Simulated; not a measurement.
## WS$_{2}$: geometry relaxation (part 1 of 2)

WS$_{2}$ (Fm-3m, 3 atoms in the cell), computed with DFT PBE, scalar-relativistic, plane waves, PAW, spin-polarised.

The structure was made by a generator, so it may or may not be a known phase. Figures and captions count atoms from 1; the log counts them from 0 in places.

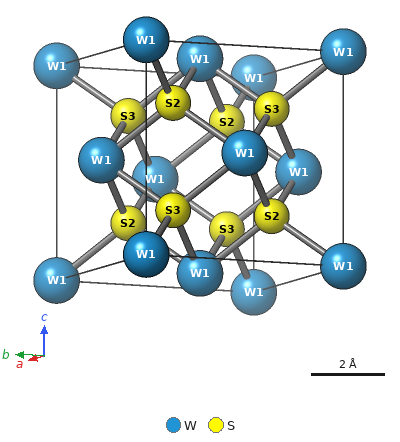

Fig. 1: The input geometry (ball-and-stick view of the cell 4 times as large as that of the calculation, set on its symmetry axes, seen at an oblique angle; atoms are numbered from 1 in the order of the input).

## Summary

| quantity | value |
| --- | --- |
| outcome | converged |
| space group (tolerance 0.01 Å) | Fm-3m (225) |
| electrons treated | 26 |
| free energy | −12189.0238 eV |
| Fermi energy | 12.312 eV |
| gap on the k-point mesh | none (metallic) |
| net moment of the cell | 1.88 μB |
| integrated absolute moment | 1.99 μB |
| pressure | 0.00 GPa |
| final volume | 52.37 Å³ |
| largest force (length of the vector) at the end | under 0.001 eV/Å |
| final cell | a = 4.200 Å, b = 4.200 Å, c = 4.200 Å, α = 60.00°, β = 60.00°, γ = 60.00° |
| hardware | 1 thread of Arm Neoverse V2, 24 GiB of memory available, shared host |
| wall time | 43 s |
| peak memory | 0.45 GiB |

Spin–orbit coupling is left out, which matters for W.

## The input
```yaml
crystal:
  lattice:
    - [0.0, 2.97656855, 2.97656855]
    - [2.97656855, 0.0, 2.97656855]
    - [2.97656855, 2.97656855, 0.0]
  atoms:
    - { symbol: W, position: [0.0, 0.0, 0.0], spin: 1.3 }
    - { symbol: S, position: [0.25, 0.25, 0.25] }
    - { symbol: S, position: [0.75, 0.75, 0.75] }
basis:
  ecutwfc: 420
kpoints:
  mp_grid: { grid: [14, 14, 14] }
hamiltonian:
  xc: pbe
scf:
  occupations: { method: gaussian, width: 0.1 }
output:
  forces: true
  stress: true
  eigenvalues: true
  populations: true
  write_density: true
  write_potential: true
  elf: true
  volumetric_format: npy
magnetization:
  spin_polarized: true
relax:
  adjacent_minimum: "off"
  f_tol: 0.01
  max_steps: 80
  cell: { stress_tol: 0.05 }
```

Run as:
```bash
dft run input.yaml --threads 1 --pin off --max-ram 2048MiB --backend cpu --events-out ev --progress --plain --runs-dir out
```

## The program's output
```
Engine: dft, aarch64-unknown-linux-gnu
Pseudopotentials: kind: paw
Pseudopotential: W, paw, valence charge 14, recommended cutoff 420 eV (normal), W.paw
Pseudopotential: S, paw, valence charge 6, recommended cutoff 420 eV (normal), S.paw
Functional definition: PBE
  parameter kappa = 0.804
  parameter beta = 0.06672455060314922
  exchange = pbe_x(kappa = kappa, mu = beta*pi^2/3)
  correlation = pbe_c(beta = beta)
Crystal: 3 atoms, lattice volume = 52.745 Å³
Basis set: ecut = 420 eV, 965 PW (Γ), exchange–correlation on 60×60×60 points (8 copies of the dense FFT grid, shifted against one another)
Bands: 18, of which v1, the nominal top of the filled ones, is band 13 counted from 1 (12 counted from 0)
Symmetry: 48 space group operations
Space group: Fm-3m (ITA 225), of the structure as read, at distance tolerance 3.8e-5 Å
Magnetic group: BNS 225.116 (UNI 1618), of the structure as read, at distance tolerance 3.8e-5 Å
k-points: 104 of 2744
Non-local potential: W, projectors of the file, l = 0: 3, l = 1: 2, l = 2: 2, l = 3: 1
Non-local potential: S, projectors of the file, l = 0: 2, l = 1: 2, l = 2: 2
PAW form: soft (Blöchl's): semilocal exchange-correlation on the pseudo side does not see the compensation charge
PAW one-centre angular grid: W, 590 points (default); XC on 64 Gauss nodes
PAW one-centre angular grid: S, 110 points (default); XC on 64 Gauss nodes
Initial density: superposition of atomic densities (chi_scale 0.1, normalization cell)
Starting moments: Σ|m| = 1.3 μB on 1 of 3 sites
Initial wavefunctions: pseudopotential atomic-orbital guess
Functional: x = pbe(κ = 0.804, μ = 0.2195149727645171), c = pbe(β = 0.06672455060314922)
SCF iter   1: F=—  HF=-12189.249420 eV  |F-HF|=—  |Δ(HF+E_count)|=         —  Δρ=2.73e-2 (↑2.73e-2 ↓2.55e-2)  dr2=1.47e0  dr2_m=5.75e-2  M=1.388 μB ∫|m|=1.431 μB  β_m=0.30  ethr=3.10e-3  ⟨swp⟩=5.2  Hψ=19883  notcnv=0
Mixer restart at iter 1: flushing history
preconditioner: auto → Kerker (q_TF=auto, 2.425 Å⁻¹)  [metal: Δε(μ)=0.006 eV  Ē_g=8.934 eV  σ=0.100 eV  W_gap=0.03  n_scr=14 (ndim 8)  ℏωp=21.7 eV  f_vac=0.000  D(μ)=3.68/eV (n_scr^D=50)]
spin=Collinear: Kerker preconditioning applied to the charge; magnetization (m = ρ↑ − ρ↓) channel mixes plain (no charge-response kernel on spin).
SCF iter   2: F=—  HF=-12189.046786 eV  |F-HF|=—  |Δ(HF+E_count)|=   2.03e-1  Δρ=1.93e-2 (↑1.93e-2 ↓1.83e-2)  dr2=6.03e-1  dr2_m=3.75e-2  M=1.447 μB ∫|m|=1.484 μB  β_m=0.59  ethr=3.10e-3  ⟨swp⟩=2.0  Hψ=6271  notcnv=0  defer=63
SCF iter   3: F=—  HF=-12188.950369 eV  |F-HF|=—  |Δ(HF+E_count)|=   9.64e-2  Δρ=7.65e-3 (↑7.65e-3 ↓4.68e-3)  dr2=6.16e-2  dr2_m=9.25e-3  M=1.625 μB ∫|m|=1.663 μB  β_m=0.79  ethr=2.32e-3  ⟨swp⟩=2.5  Hψ=6604  notcnv=0  defer=65
SCF iter   4: F=—  HF=-12189.015863 eV  |F-HF|=—  |Δ(HF+E_count)|=         —  Δρ=4.90e-3 (↑3.48e-3 ↓4.90e-3)  dr2=1.44e-2  dr2_m=6.89e-3  M=1.875 μB ∫|m|=1.948 μB  β_m=0.79  ethr=2.37e-4  ⟨swp⟩=2.5  Hψ=8007  notcnv=0  defer=68
Mixer restart at iter 4: flushing history
SCF iter   5: F=—  HF=-12189.020902 eV  |F-HF|=—  |Δ(HF+E_count)|=   5.04e-3  Δρ=1.95e-3 (↑1.38e-3 ↓1.95e-3)  dr2=3.81e-3  dr2_m=9.38e-4  M=1.890 μB ∫|m|=1.979 μB  β_m=0.90  ethr=5.52e-5  ⟨swp⟩=2.1  Hψ=6110  notcnv=0  defer=68
SCF iter   6: F=—  HF=-12189.022079 eV  |F-HF|=—  |Δ(HF+E_count)|=   1.18e-3  Δρ=4.63e-4 (↑4.63e-4 ↓3.71e-4)  dr2=7.72e-4  dr2_m=8.54e-6  M=1.893 μB ∫|m|=1.997 μB  β_m=0.95  ethr=1.47e-5  ⟨swp⟩=2.4  Hψ=5904  notcnv=0  defer=71
SCF iter   7: F=—  HF=-12189.022488 eV  |F-HF|=—  |Δ(HF+E_count)|=   4.09e-4  Δρ=2.10e-4 (↑2.03e-4 ↓2.10e-4)  dr2=1.79e-4  dr2_m=6.10e-7  M=1.893 μB ∫|m|=2.001 μB  β_m=0.97  ethr=2.97e-6  ⟨swp⟩=2.0  Hψ=5160  notcnv=0  defer=71
SCF iter   8: F=—  HF=-12189.022708 eV  |F-HF|=—  |Δ(HF+E_count)|=   2.20e-4  Δρ=9.46e-5 (↑9.46e-5 ↓5.58e-5)  dr2=1.37e-5  dr2_m=9.31e-7  M=1.893 μB ∫|m|=2.003 μB  β_m=0.99  ethr=6.87e-7  ⟨swp⟩=2.0  Hψ=5551  notcnv=0  defer=72
SCF iter   9: F=—  HF=-12189.022735 eV  |F-HF|=—  |Δ(HF+E_count)|=   2.74e-5  Δρ=1.91e-5 (↑1.35e-5 ↓1.91e-5)  dr2=3.29e-7  dr2_m=6.92e-8  M=1.893 μB ∫|m|=2.002 μB  β_m=0.99  ethr=5.27e-8  ⟨swp⟩=2.0  Hψ=5639  notcnv=0  defer=72
SCF iter  10: F=—  HF=-12189.022736 eV  |F-HF|=—  |Δ(HF+E_count)|=   1.31e-6  Δρ=3.95e-6 (↑3.95e-6 ↓3.12e-6)  dr2=7.07e-9  dr2_m=4.02e-9  M=1.893 μB ∫|m|=2.001 μB  β_m=1.00  ethr=1.26e-9  ⟨swp⟩=2.2  Hψ=5879  notcnv=0  defer=72
SCF iter  11: F=-12189.022736 eV  HF=-12189.022736 eV  |F-HF|=4.53e-10  |Δ(HF+E_count)|=   4.93e-8  Δρ=3.42e-7 (↑3.42e-7 ↓3.32e-7)  dr2=2.03e-10  dr2_m=1.19e-11  M=1.893 μB ∫|m|=2.001 μB  ethr=2.72e-11  ⟨swp⟩=7.9  Hψ=23550  notcnv=0
SCF 1 converged in 11 iterations: F = -12189.022736 eV  dr2 = 2.03e-10
  greatest PAW one-centre occupation: 1.000 electrons in one spin orbital (limit 2), on the W atom at site 0 (counted from 0), in its partial waves of l = 0
relax step   1: F+E_penalty+E_count = -12189.02273640 eV  Δ(F+E_penalty+E_count) = +0.000e0 eV  max|allowed force component| = 1.542e-17 eV/Å  Δτ_max = 0.0000 Å  P = -0.931 GPa  Ω = 52.745 Å³  (11 SCF iters, dr2 threshold 1.00e-7 eV, accepted)
Crystal: 3 atoms, lattice volume = 52.232 Å³
Initial density: handed on by an earlier stage of this run
Starting moments: Σ|m| = 1.3 μB on 1 of 3 sites; this step starts from the density that it was given
Initial wavefunctions: those handed on with the density
iter 1 solved again at ethr=6.56e-7 eV; its pass at ethr=3.10e-3 eV (dr2=1.70e-4 eV) is discarded
SCF iter   1: F=—  HF=-12189.023561 eV  |F-HF|=—  |Δ(HF+E_count)|=         —  Δρ=5.60e-4 (↑5.60e-4 ↓4.67e-4)  dr2=1.21e-4  dr2_m=1.01e-4  M=1.880 μB ∫|m|=1.983 μB  β_m=0.65  ethr=6.56e-7  ⟨swp⟩=2.1  Hψ=21108  notcnv=0
preconditioner: auto → Kerker (q_TF=auto, 2.210 Å⁻¹)  [metal: Δε(μ)=0.024 eV  Ē_g=8.862 eV  σ=0.100 eV  W_gap=0.13  n_scr=14 (ndim 8)  ℏωp=21.8 eV  f_vac=0.020  D(μ)=1.26/eV (n_scr^D=8)]
spin=Collinear: Kerker preconditioning applied to the charge; magnetization (m = ρ↑ − ρ↓) channel mixes plain (no charge-response kernel on spin).
SCF iter   2: F=—  HF=-12189.023613 eV  |F-HF|=—  |Δ(HF+E_count)|=   5.21e-5  Δρ=2.61e-4 (↑1.93e-4 ↓2.61e-4)  dr2=5.10e-5  dr2_m=1.84e-5  M=1.879 μB ∫|m|=1.981 μB  β_m=0.65  ethr=4.67e-7  ⟨swp⟩=2.2  Hψ=5577  notcnv=0
SCF iter   3: F=—  HF=-12189.023728 eV  |F-HF|=—  |Δ(HF+E_count)|=   1.14e-4  Δρ=1.52e-4 (↑6.83e-5 ↓1.52e-4)  dr2=4.95e-5  dr2_m=1.88e-6  M=1.879 μB ∫|m|=1.980 μB  β_m=0.82  ethr=1.96e-7  ⟨swp⟩=1.7  Hψ=4477  notcnv=0
SCF iter   4: F=—  HF=-12189.023759 eV  |F-HF|=—  |Δ(HF+E_count)|=   3.16e-5  Δρ=4.55e-5 (↑4.55e-5 ↓2.29e-5)  dr2=2.13e-6  dr2_m=2.72e-7  M=1.879 μB ∫|m|=1.979 μB  β_m=0.80  ethr=1.90e-7  ⟨swp⟩=2.3  Hψ=6635  notcnv=0
SCF iter   5: F=—  HF=-12189.023760 eV  |F-HF|=—  |Δ(HF+E_count)|=   7.49e-7  Δρ=2.91e-5 (↑2.91e-5 ↓1.82e-5)  dr2=2.00e-6  dr2_m=2.35e-8  M=1.879 μB ∫|m|=1.979 μB  β_m=0.90  ethr=8.19e-9  ⟨swp⟩=2.1  Hψ=4873  notcnv=0
SCF iter   6: F=—  HF=-12189.023762 eV  |F-HF|=—  |Δ(HF+E_count)|=   2.04e-6  Δρ=6.97e-6 (↑4.63e-6 ↓6.97e-6)  dr2=1.34e-7  dr2_m=2.33e-9  M=1.879 μB ∫|m|=1.979 μB  β_m=0.95  ethr=7.69e-9  ⟨swp⟩=2.0  Hψ=6276  notcnv=0
SCF iter   7: F=-12189.023762 eV  HF=-12189.023762 eV  |F-HF|=7.82e-9  |Δ(HF+E_count)|=   1.47e-7  Δρ=1.48e-6 (↑1.32e-6 ↓1.48e-6)  dr2=8.48e-9  dr2_m=1.98e-11  M=1.879 μB ∫|m|=1.979 μB  ethr=5.16e-10  ⟨swp⟩=6.5  Hψ=22796  notcnv=0
SCF 2 converged in 7 iterations: F = -12189.023762 eV  dr2 = 8.48e-9
relax step   2: F+E_penalty+E_count = -12189.02376220 eV  Δ(F+E_penalty+E_count) = -1.026e-3 eV  max|allowed force component| = 2.760e-16 eV/Å  Δτ_max = 0.0000 Å  P = +0.353 GPa  Ω = 52.232 Å³  energy of the carried Pulay correction = +8.738e-5 eV  (7 SCF iters, dr2 threshold 3.00e-7 eV, accepted)
Crystal: 3 atoms, lattice volume = 52.372 Å³
iter 1 solved again at ethr=4.77e-8 eV; its pass at ethr=3.10e-3 eV (dr2=1.24e-5 eV) is discarded
SCF iter   1: F=—  HF=-12189.023876 eV  |F-HF|=—  |Δ(HF+E_count)|=         —  Δρ=1.55e-4 (↑1.55e-4 ↓1.32e-4)  dr2=8.72e-6  dr2_m=7.99e-6  M=1.882 μB ∫|m|=1.984 μB  β_m=0.65  ethr=4.77e-8  ⟨swp⟩=2.1  Hψ=20814  notcnv=0
preconditioner: auto → Kerker (q_TF=auto, 2.209 Å⁻¹)  [metal: Δε(μ)=0.012 eV  Ē_g=8.838 eV  σ=0.100 eV  W_gap=0.07  n_scr=14 (ndim 8)  ℏωp=21.8 eV  f_vac=0.021  D(μ)=1.25/eV (n_scr^D=8)]
spin=Collinear: Kerker preconditioning applied to the charge; magnetization (m = ρ↑ − ρ↓) channel mixes plain (no charge-response kernel on spin).
SCF iter   2: F=—  HF=-12189.023880 eV  |F-HF|=—  |Δ(HF+E_count)|=   4.17e-6  Δρ=7.29e-5 (↑5.42e-5 ↓7.29e-5)  dr2=3.71e-6  dr2_m=1.48e-6  M=1.883 μB ∫|m|=1.985 μB  β_m=0.65  ethr=3.35e-8  ⟨swp⟩=2.2  Hψ=5578  notcnv=0
SCF iter   3: F=—  HF=-12189.023889 eV  |F-HF|=—  |Δ(HF+E_count)|=   8.57e-6  Δρ=4.17e-5 (↑1.82e-5 ↓4.17e-5)  dr2=3.68e-6  dr2_m=1.43e-7  M=1.883 μB ∫|m|=1.985 μB  β_m=0.82  ethr=1.43e-8  ⟨swp⟩=1.6  Hψ=4496  notcnv=0
SCF iter   4: F=—  HF=-12189.023891 eV  |F-HF|=—  |Δ(HF+E_count)|=   2.02e-6  Δρ=1.25e-5 (↑1.25e-5 ↓5.51e-6)  dr2=1.72e-7  dr2_m=1.75e-8  M=1.883 μB ∫|m|=1.985 μB  β_m=0.80  ethr=1.41e-8  ⟨swp⟩=2.5  Hψ=7037  notcnv=0
SCF iter   5: F=—  HF=-12189.023891 eV  |F-HF|=—  |Δ(HF+E_count)|=   1.80e-7  Δρ=8.40e-6 (↑8.40e-6 ↓5.83e-6)  dr2=1.89e-7  dr2_m=1.27e-9  M=1.883 μB ∫|m|=1.985 μB  β_m=0.90  ethr=6.62e-10  ⟨swp⟩=1.5  Hψ=4085  notcnv=0
SCF iter   6: F=-12189.023891 eV  HF=-12189.023891 eV  |F-HF|=6.66e-8  |Δ(HF+E_count)|=   2.48e-7  Δρ=5.18e-6 (↑3.74e-6 ↓5.18e-6)  dr2=8.90e-8  dr2_m=4.58e-10  M=1.883 μB ∫|m|=1.985 μB  ethr=6.62e-10  ⟨swp⟩=6.9  Hψ=23890  notcnv=0
SCF 3 converged in 6 iterations: F = -12189.023891 eV  dr2 = 8.90e-8
relax step   3: F+E_penalty+E_count = -12189.02389097 eV  Δ(F+E_penalty+E_count) = -1.288e-4 eV  max|allowed force component| = 1.634e-16 eV/Å  Δτ_max = 0.0000 Å  P = -0.002 GPa  Ω = 52.372 Å³  energy of the carried Pulay correction = +6.343e-5 eV  (6 SCF iters, dr2 threshold 3.00e-7 eV, accepted)
Initial wavefunctions: pseudopotential atomic-orbital guess (no wavefunctions were taken with the density)
iter 1 solved again at ethr=2.00e-8 eV; its pass at ethr=3.10e-3 eV (dr2=5.21e-6 eV) is discarded
SCF iter   1: F=—  HF=-12189.023826 eV  |F-HF|=—  |Δ(HF+E_count)|=         —  Δρ=5.90e-6 (↑5.90e-6 ↓5.82e-6)  dr2=1.62e-8  dr2_m=7.14e-10  M=1.883 μB ∫|m|=1.985 μB  β_m=0.65  ethr=2.00e-8  ⟨swp⟩=3.8  Hψ=32229  notcnv=0
preconditioner: auto → Kerker (q_TF=auto, 2.209 Å⁻¹)  [metal: Δε(μ)=0.014 eV  Ē_g=8.840 eV  σ=0.100 eV  W_gap=0.08  n_scr=14 (ndim 8)  ℏωp=21.8 eV  f_vac=0.021  D(μ)=1.25/eV (n_scr^D=8)]
spin=Collinear: Kerker preconditioning applied to the charge; magnetization (m = ρ↑ − ρ↓) channel mixes plain (no charge-response kernel on spin).
SCF iter   2: F=—  HF=-12189.023826 eV  |F-HF|=—  |Δ(HF+E_count)|=   4.66e-7  Δρ=2.65e-6 (↑2.42e-6 ↓2.65e-6)  dr2=8.25e-9  dr2_m=1.36e-10  M=1.883 μB ∫|m|=1.985 μB  β_m=0.65  ethr=6.23e-11  ⟨swp⟩=2.5  Hψ=6330  notcnv=0
SCF iter   3: F=—  HF=-12189.023827 eV  |F-HF|=—  |Δ(HF+E_count)|=   9.77e-9  Δρ=1.01e-6 (↑6.36e-7 ↓1.01e-6)  dr2=3.29e-9  dr2_m=3.43e-11  M=1.883 μB ∫|m|=1.985 μB  β_m=0.82  ethr=3.17e-11  ⟨swp⟩=2.1  Hψ=5250  notcnv=0
SCF iter   4: F=—  HF=-12189.023827 eV  |F-HF|=—  |Δ(HF+E_count)|=  4.44e-10  Δρ=3.15e-7 (↑3.15e-7 ↓2.59e-7)  dr2=2.03e-10  dr2_m=1.96e-12  M=1.883 μB ∫|m|=1.985 μB  β_m=0.91  ethr=1.27e-11  ⟨swp⟩=2.2  Hψ=5816  notcnv=0
SCF iter   5: F=—  HF=-12189.023827 eV  |F-HF|=—  |Δ(HF+E_count)|=  6.82e-10  Δρ=1.63e-7 (↑1.63e-7 ↓1.60e-7)  dr2=9.82e-11  dr2_m=4.71e-14  M=1.883 μB ∫|m|=1.985 μB  β_m=0.96  ethr=1.00e-12  ⟨swp⟩=2.0  Hψ=5482  notcnv=0
SCF iter   6: F=—  HF=-12189.023827 eV  |F-HF|=—  |Δ(HF+E_count)|=  1.09e-10  Δρ=7.95e-8 (↑7.95e-8 ↓6.39e-8)  dr2=2.07e-11  dr2_m=5.60e-14  M=1.883 μB ∫|m|=1.985 μB  β_m=0.98  ethr=1.00e-12  ⟨swp⟩=2.6  Hψ=6468  notcnv=0
SCF iter   7: F=-12189.023827 eV  HF=-12189.023827 eV  |F-HF|=1.64e-11  |Δ(HF+E_count)|=  4.18e-11  Δρ=7.75e-8 (↑6.87e-8 ↓7.75e-8)  dr2=2.30e-11  dr2_m=3.89e-14  M=1.883 μB ∫|m|=1.985 μB  ethr=1.00e-12  ⟨swp⟩=4.9  Hψ=16290  notcnv=0
SCF 4 converged in 7 iterations: F = -12189.023827 eV  dr2 = 2.30e-11
relax step   4: F+E_penalty+E_count = -12189.02382651 eV  Δ(F+E_penalty+E_count) = +6.446e-5 eV  max|allowed force component| = 1.604e-16 eV/Å  Δτ_max = 0.0000 Å  P = -0.003 GPa  Ω = 52.372 Å³  stress off target by 3.02e-3 GPa  SCF on the basis re-selected at this cell (its energy is not comparable with the rows above)  (7 SCF iters)
```
